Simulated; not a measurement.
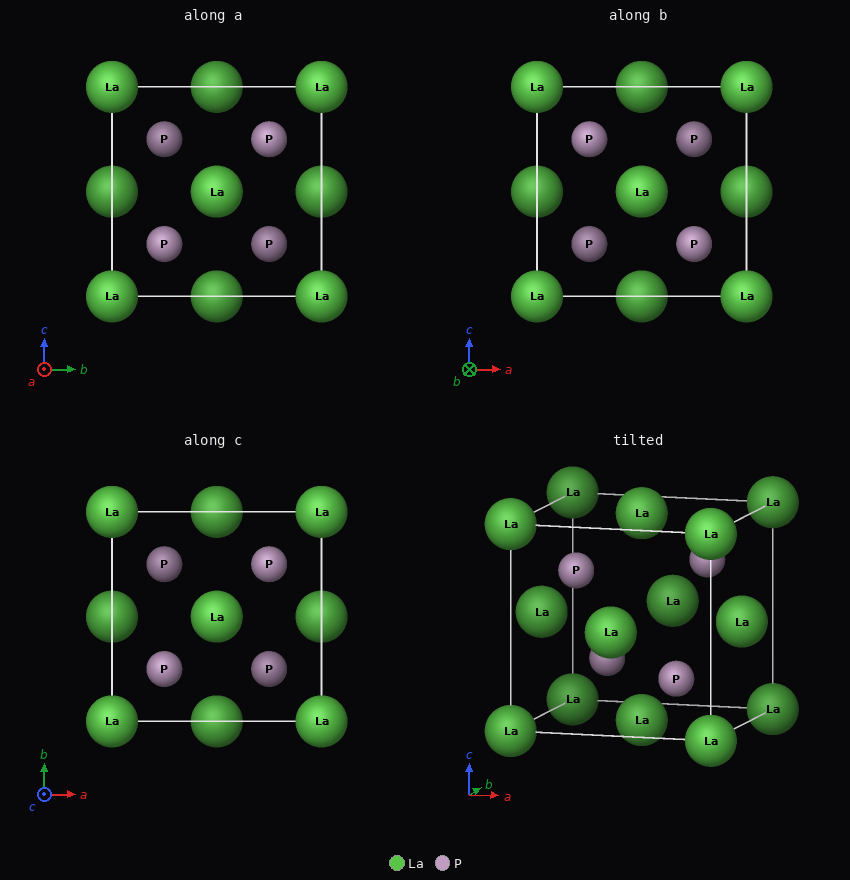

The crystal in a spheres-only representation, seen along the a axis, along the b axis, along the c axis and slightly off an axis. The frame is the conventional unit cell; atoms at its boundary are shown with their periodic copies.

Lattice parameters: a = 6.6328 Å, b = 6.6328 Å, c = 6.6328 Å, α = 90.000°, β = 90.000°, γ = 90.000°.

Question: Express the structure as a CIF in P1 with every atom of the cell.

Answer:
```cif
data_structure
_symmetry_space_group_name_H-M 'P 1'
_symmetry_Int_Tables_number 1
_cell_length_a 6.6328
_cell_length_b 6.6328
_cell_length_c 6.6328
_cell_angle_alpha 90.000
_cell_angle_beta 90.000
_cell_angle_gamma 90.000
_cell_volume 291.81
loop_
_atom_site_label
_atom_site_type_symbol
_atom_site_fract_x
_atom_site_fract_y
_atom_site_fract_z
_atom_site_occupancy
La1 La 0.0000 0.0000 0.0000 1
P1 P 0.2500 0.2500 0.7500 1
La2 La 0.0000 0.5000 0.5000 1
P2 P 0.2500 0.7500 0.2500 1
La3 La 0.5000 0.0000 0.5000 1
P3 P 0.7500 0.2500 0.2500 1
La4 La 0.5000 0.5000 0.0000 1
P4 P 0.7500 0.7500 0.7500 1
```

The structure was taken from a structure type filled with these elements by a generator (whether the compound takes this form wasn't checked). Earlier steps of the study, as a rule a relaxation of our own, may have changed the cell and positions, so they can lie some per cent off the listed ones. It was the input of a calculation with the program.

Timing: the PBE single point behind this (2 atoms in its input) needed 0.89 s of wall time on 4 threads of Arm Neoverse V1, with a peak memory of 0.34 GiB. Command: `dft run input.yaml --threads 4 --pin off --max-ram 4608MiB --backend cpu --events-out ev --progress --plain --runs-dir out`. The host was shared, and the program was a development build.
